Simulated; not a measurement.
**Density-of-states calculation, with input and output: SnF4 (part 1 of 2)**

The run: density-of-states calculation of SnF4 (5 atoms in the cell). Method and program: DFT HSE06 + D3(BJ), scalar-relativistic, plane waves, PAW, no spin polarisation (unnamed code).

Figures and captions count atoms from 1; the log counts them from 0 in places.

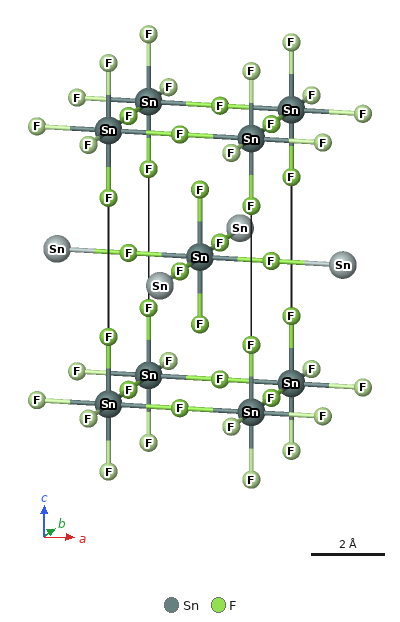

The structure (ball-and-stick view of the cell 2 times as large as that of the calculation, set on its symmetry axes, seen slightly off an axis; neighbours outside the cell are drawn fainter). An atom can appear more than once, as a periodic image.

**Key numbers**

```json
{"quantity": "outcome", "value": "converged"}
{"quantity": "space group (tolerance 0.01 Å)", "value": "I4/mmm (139)"}
{"quantity": "electrons treated", "value": "42"}
{"quantity": "free energy", "value": "−9262.2927 eV"}
{"quantity": "dispersion energy", "value": "−0.5995 eV"}
{"quantity": "Fermi energy", "value": "3.642 eV"}
{"quantity": "gap on the k-point mesh", "value": "5.45 eV"}
{"quantity": "pressure", "value": "−3.37 GPa"}
{"quantity": "largest force (length of the vector)", "value": "0.656 eV/Å"}
{"quantity": "hardware", "value": "4 threads of Arm Neoverse V2, 24 GiB of memory available, shared host"}
{"quantity": "wall time", "value": "11 s (CPU time 34 s)"}
{"quantity": "peak memory", "value": "0.97 GiB"}
```

**Remarks**

The program warns: the exchange loop's threshold is looser than advised for the stress; the SCF threshold is looser than advised for the printed stress.

**Input**
```yaml
crystal:
  lattice:
    - [-2.0514354454, 2.0514354454, 3.8634751288]
    - [2.0514354454, -2.0514354454, 3.8634751288]
    - [2.0514354454, 2.0514354454, -3.8634751288]
  atoms:
    - { symbol: Sn, position: [0.0, 0.0, 0.0] }
    - { symbol: F, position: [0.5, 0.0, 0.5] }
    - { symbol: F, position: [0.0, 0.5, 0.5] }
    - { symbol: F, position: [0.2461623058, 0.2461623058, 0.0] }
    - { symbol: F, position: [0.7538376942, 0.7538376942, 0.0] }
basis:
  ecutwfc: 420
  ecutrho_ratio: 4
kpoints:
  mp_grid: { grid: [4, 4, 4] }
hamiltonian:
  xc: hse06
  dispersion: d3bj
scf:
  occupations: { method: gaussian, width: 0.05 }
  n_extra_bands: 13
output:
  forces: true
  stress: true
  eigenvalues: true
  populations: true
  dos: { projected: true, de: 0.02 }
  write_density: true
  write_potential: true
  elf: true
  volumetric_format: npy
```

Command:
```bash
dft run input.yaml --threads 4 --pin off --max-ram 8192MiB --backend cpu --events-out ev --progress --plain --runs-dir out
```

**What the program printed**
```
Warning: output.stress: scf.convergence.dr2_threshold = 1e-7 eV (the SCF's general default) is looser than the 5e-10 eV advised for a printed stress (1e-10 eV for each atom of the cell: 5). What an SCF threshold leaves in a stress goes as its square root, and in the free energy as the threshold itself, and one threshold admits the most on a small cell: of the crystals measured, under no hybrid functional and no lock of the moments, on runs that ended without the residual-converged pass, on stresses that held no estimate of that error, the worst erred by over 100 MPa in a component at 1e-7 eV an atom and by under 5 at 1e-10. Set scf.convergence.dr2_threshold to 5e-10 eV or tighter. The threshold is an SCF's pass mark: one that does not reach it within its budget of iterations ends unconverged, or closes short of it on a stop that the run arms, and scf.convergence.dr2_threshold's page says what that costs each kind of run
Warning: output.stress: scf.exx.energy_threshold = 1e-6 eV is looser than the 5e-8 eV advised for a stress under a hybrid functional (1e-8 eV for each atom of the cell: 5). Every SCF of the exchange loop can meet its threshold on dr2 while the loop round them stops early: no threshold on dr2 bounds what that leaves in the stress. Set scf.exx.energy_threshold to 5e-8 eV or tighter. The threshold is the loop's pass mark: a loop that does not reach it within its budget of cycles ends unconverged, and scf.exx.energy_threshold's page has the law
scf.n_extra_bands = 13 over 21 filled bands (N_el = 42.0): the run solves 34 bands
Engine: dft, aarch64-unknown-linux-gnu
Pseudopotentials: kind: paw
Pseudopotential: Sn, paw, valence charge 14, recommended cutoff 420 eV (normal), Sn.paw
Pseudopotential: F, paw, valence charge 7, recommended cutoff 420 eV (normal), F.paw
Functional definition: HSE06
  parameter a = 0.25
  parameter omega = 0.11/bohr
  exchange = pbe_x - a*pbe_x_sr(omega) + a*exact_x_sr(omega)
  correlation = pbe_c
Crystal: 5 atoms, lattice volume = 65.036 Å³
Basis set: ecut = 420 eV, 1241 PW (Γ), exchange–correlation on 72×72×72 points (8 copies of the dense FFT grid, shifted against one another)
Bands: 34, of which v1, the nominal top of the filled ones, is band 21 counted from 1 (20 counted from 0)
Symmetry: 16 space group operations
Space group: I4/mmm (ITA 139), of the structure as read, at distance tolerance 4.0e-5 Å
k-points: 13 of 64
Non-local potential: Sn, projectors of the file, l = 0: 2, l = 1: 2, l = 2: 2, l = 3: 2
Non-local potential: F, projectors of the file, l = 0: 2, l = 1: 2, l = 2: 1
PAW form: soft (Blöchl's): semilocal exchange-correlation on the pseudo side does not see the compensation charge
PAW frozen core: Sn, regenerated for the run's functional, and the local potential with it (the file was generated under x = pbe(κ = 0.804, μ = 0.2195149727645171), c = pbe(β = 0.06672455060314922))
PAW frozen core: F, regenerated for the run's functional, and the local potential with it (the file was generated under x = pbe(κ = 0.804, μ = 0.2195149727645171), c = pbe(β = 0.06672455060314922))
PAW one-centre angular grid: Sn, 590 points (default); XC on 64 Gauss nodes
PAW one-centre angular grid: F, 110 points (default); XC on 64 Gauss nodes
Initial density: superposition of atomic densities (neutral atoms: chi_scale 0, normalization atom), corrected by the library's trained network
Initial wavefunctions: pseudopotential atomic-orbital guess
Functional: x = pbe(κ = 0.804, μ = 0.2195149727645171), c = pbe(β = 0.06672455060314922), warm-up for x = pbe(κ = 0.804, μ = 0.2195149727645171) + 0.25 (exact − pbe) at short range (hse, ω = 0.20786987370883472 Å⁻¹), c = pbe(β = 0.06672455060314922); HSE06 as pw.x's `hse` composes it (authors' and Libxc's form: `xc: wpbeh`)
SCF iter   1: F=—  HF=-9258.861198 eV  |F-HF|=—  |Δ(HF+E_count)|=         —  Δρ=1.99e-3  dr2=2.43e-3  ethr=1.77e-3  ⟨swp⟩=11.5  Hψ=2264  notcnv=0
preconditioner: auto → none  [insulator: Δε(μ)=3.305 eV  Ē_g=25.244 eV  σ=0.050 eV  W_gap=1.00  n_scr=14 (ndim 8)  ℏωp=29.8 eV  f_vac=0.090  D(μ)=0.00/eV (n_scr^D=0)]
SCF iter   2: F=—  HF=-9258.862219 eV  |F-HF|=—  |Δ(HF+E_count)|=   1.02e-3  Δρ=2.09e-3  dr2=1.31e-3  ethr=5.77e-6  ⟨swp⟩=4.5  Hψ=1206  notcnv=0  defer=1
iter 3 solved again at ethr=2.75e-7 eV; its pass at ethr=3.12e-6 eV (dr2=1.15e-4 eV) is discarded
SCF iter   3: F=-9258.862153 eV  HF=-9258.862068 eV  |F-HF|=8.57e-5  |Δ(HF+E_count)|=   1.52e-4  Δρ=6.29e-4  dr2=1.18e-4  ethr=2.75e-7  ⟨swp⟩=3.0  Hψ=1541  notcnv=0
SCF 1 stopped early in 3 iterations: F = -9258.862153 eV  dr2 = 1.18e-4
  greatest PAW one-centre occupation: 0.996 electrons in one spin orbital (limit 2), on the Sn atom at site 0 (counted from 0), in its partial waves of l = 2
Initial density: handed on by an earlier stage of this run
Initial wavefunctions: those handed on with the density
Functional: x = pbe(κ = 0.804, μ = 0.2195149727645171) + 0.25 (exact − pbe) at short range (hse, ω = 0.20786987370883472 Å⁻¹), c = pbe(β = 0.06672455060314922); HSE06 as pw.x's `hse` composes it (authors' and Libxc's form: `xc: wpbeh`)
Exchange kernel: α = 0.2500, screened, ω = 0.2079 Å⁻¹, Wigner–Seitz truncation, v(0) = 1038.0711 eV·Å³, q-mesh 4×4×4, nearest image of the exchange supercell L = 16.41 Å, pair-density grid 20×20×20, without the augmentation charges, whose exchange is taken in its separable form by FFT convolution over the k-point mesh (sized by the pseudopotential files, 25×27×24 at the most), smooth part of the exact exchange by density-matrix convolution
Frozen-core exchange: fock
SCF iter   1: F=—  HF=-9262.302267 eV  |F-HF|=—  |Δ(HF+E_count)|=         —  Δρ=1.14e-2  dr2=8.45e-2  ethr=2.81e-6  ⟨swp⟩=6.1  Hψ=2021  notcnv=0
preconditioner: auto → none  [insulator: Δε(μ)=5.609 eV  Ē_g=28.245 eV  σ=0.050 eV  W_gap=1.00  n_scr=14 (ndim 8)  ℏωp=29.8 eV  f_vac=0.092  D(μ)=0.00/eV (n_scr^D=0)]
SCF iter   2: F=—  HF=-9262.279803 eV  |F-HF|=—  |Δ(HF+E_count)|=   2.25e-2  Δρ=7.31e-3  dr2=1.26e-2  ethr=2.81e-6  ⟨swp⟩=4.0  Hψ=1516  notcnv=0
SCF iter   3: F=—  HF=-9262.293474 eV  |F-HF|=—  |Δ(HF+E_count)|=   1.37e-2  Δρ=3.23e-3  dr2=4.40e-3  ethr=2.81e-6  ⟨swp⟩=4.0  Hψ=1105  notcnv=0
SCF iter   4: F=—  HF=-9262.292179 eV  |F-HF|=—  |Δ(HF+E_count)|=   1.29e-3  Δρ=9.75e-4  dr2=4.66e-4  ethr=2.81e-6  ⟨swp⟩=2.2  Hψ=718  notcnv=0
SCF iter   5: F=—  HF=-9262.292683 eV  |F-HF|=—  |Δ(HF+E_count)|=   5.04e-4  Δρ=7.82e-4  dr2=2.95e-4  ethr=8.09e-7  ⟨swp⟩=3.0  Hψ=810  notcnv=0
SCF iter   6: F=—  HF=-9262.292612 eV  |F-HF|=—  |Δ(HF+E_count)|=   7.18e-5  Δρ=2.71e-4  dr2=3.29e-5  ethr=6.37e-7  ⟨swp⟩=3.1  Hψ=817  notcnv=0  defer=1
SCF iter   7: F=-9262.292603 eV  HF=-9262.292602 eV  |F-HF|=1.81e-6  |Δ(HF+E_count)|=   1.00e-5  Δρ=3.60e-5  dr2=6.05e-7  ethr=7.79e-8  ⟨swp⟩=3.1  Hψ=865  notcnv=0  defer=1
SCF 2 stopped early in 7 iterations: F = -9262.292603 eV  dr2 = 6.05e-7
  Residual-converged pass: ⟨swp⟩=4.0  Hψ=1177  notcnv=0  max |occ|·‖R‖ = 6.6e-6 eV (tolerance 6.7e-6 eV)  dr2=6.13e-7  dr2_onsite=1.23e-7  max |Δocc| = 0.0e0
hybrid outer 1: dexx = +1.830e-2 eV, tail = 6.57e-5 eV
Exchange kernel: α = 0.2500, screened, ω = 0.2079 Å⁻¹, Wigner–Seitz truncation, v(0) = 1038.0711 eV·Å³, q-mesh 4×4×4, nearest image of the exchange supercell L = 16.41 Å, pair-density grid 20×20×20, without the augmentation charges, whose exchange is taken in its separable form by FFT convolution over the k-point mesh (sized by the pseudopotential files, 25×27×24 at the most), smooth part of the exact exchange by density-matrix convolution
Frozen-core exchange: fock
SCF iter   1: F=—  HF=-9262.292678 eV  |F-HF|=—  |Δ(HF+E_count)|=         —  Δρ=5.39e-5  dr2=1.78e-6  ethr=7.82e-7  ⟨swp⟩=4.6  Hψ=1061  notcnv=0
preconditioner: auto → none  [insulator: Δε(μ)=5.451 eV  Ē_g=28.227 eV  σ=0.050 eV  W_gap=1.00  n_scr=14 (ndim 8)  ℏωp=29.8 eV  f_vac=0.109  D(μ)=0.00/eV (n_scr^D=0)]
SCF iter   2: F=—  HF=-9262.292678 eV  |F-HF|=—  |Δ(HF+E_count)|=   1.96e-8  Δρ=1.92e-5  dr2=1.55e-7  ethr=3.14e-9  ⟨swp⟩=4.0  Hψ=1033  notcnv=0
SCF iter   3: F=—  HF=-9262.292678 eV  |F-HF|=—  |Δ(HF+E_count)|=   3.55e-7  Δρ=8.85e-6  dr2=2.10e-8  ethr=2.67e-10  ⟨swp⟩=4.2  Hψ=1082  notcnv=0  defer=3
SCF iter   4: F=—  HF=-9262.292678 eV  |F-HF|=—  |Δ(HF+E_count)|=   5.92e-9  Δρ=2.79e-6  dr2=2.50e-9  ethr=4.43e-11  ⟨swp⟩=3.5  Hψ=937  notcnv=0  defer=3
SCF iter   5: F=-9262.292678 eV  HF=-9262.292678 eV  |F-HF|=4.87e-10  |Δ(HF+E_count)|=   4.04e-9  Δρ=1.30e-6  dr2=5.77e-10  ethr=4.31e-12  ⟨swp⟩=4.3  Hψ=993  notcnv=0  defer=5
SCF 3 converged in 5 iterations: F = -9262.292678 eV  dr2 = 5.77e-10
  Residual-converged pass: ⟨swp⟩=3.0  Hψ=874  notcnv=0  max |occ|·‖R‖ = 6.6e-7 eV (tolerance 7.0e-7 eV)  dr2=5.79e-10  dr2_onsite=5.25e-11  max |Δocc| = 0.0e0
hybrid outer 2: dexx = +4.474e-7 eV, tail = 1.25e-8 eV, Δε = 5.46e-3 eV (about 1.23e-4 eV left of the loop's levels), ΔF = 2.64e-2 eV/Å (tail 2.68e-3)
Exchange kernel: α = 0.2500, screened, ω = 0.2079 Å⁻¹, Wigner–Seitz truncation, v(0) = 1038.0711 eV·Å³, q-mesh 4×4×4, nearest image of the exchange supercell L = 16.41 Å, pair-density grid 20×20×20, without the augmentation charges, whose exchange is taken in its separable form by FFT convolution over the k-point mesh (sized by the pseudopotential files, 25×27×24 at the most), smooth part of the exact exchange by density-matrix convolution
Frozen-core exchange: fock
SCF iter   1: F=—  HF=-9262.292678 eV  |F-HF|=—  |Δ(HF+E_count)|=         —  Δρ=1.42e-6  dr2=5.00e-10  ethr=1.49e-10  ⟨swp⟩=7.3  Hψ=1218  notcnv=0
preconditioner: auto → none  [insulator: Δε(μ)=5.449 eV  Ē_g=28.227 eV  σ=0.050 eV  W_gap=1.00  n_scr=14 (ndim 8)  ℏωp=29.8 eV  f_vac=0.109  D(μ)=0.00/eV (n_scr^D=0)]
SCF iter   2: F=-9262.292678 eV  HF=-9262.292678 eV  |F-HF|=5.09e-11  |Δ(HF+E_count)|=  7.82e-11  Δρ=4.85e-7  dr2=9.59e-11  ethr=1.00e-12  ⟨swp⟩=3.3  Hψ=903  notcnv=0
SCF 4 converged in 2 iterations: F = -9262.292678 eV  dr2 = 9.59e-11
  Residual-converged pass: ⟨swp⟩=3.0  Hψ=830  notcnv=0  max |occ|·‖R‖ = 3.1e-7 eV (tolerance 3.4e-7 eV)  dr2=9.56e-11  dr2_onsite=3.72e-11  max |Δocc| = 0.0e0
```
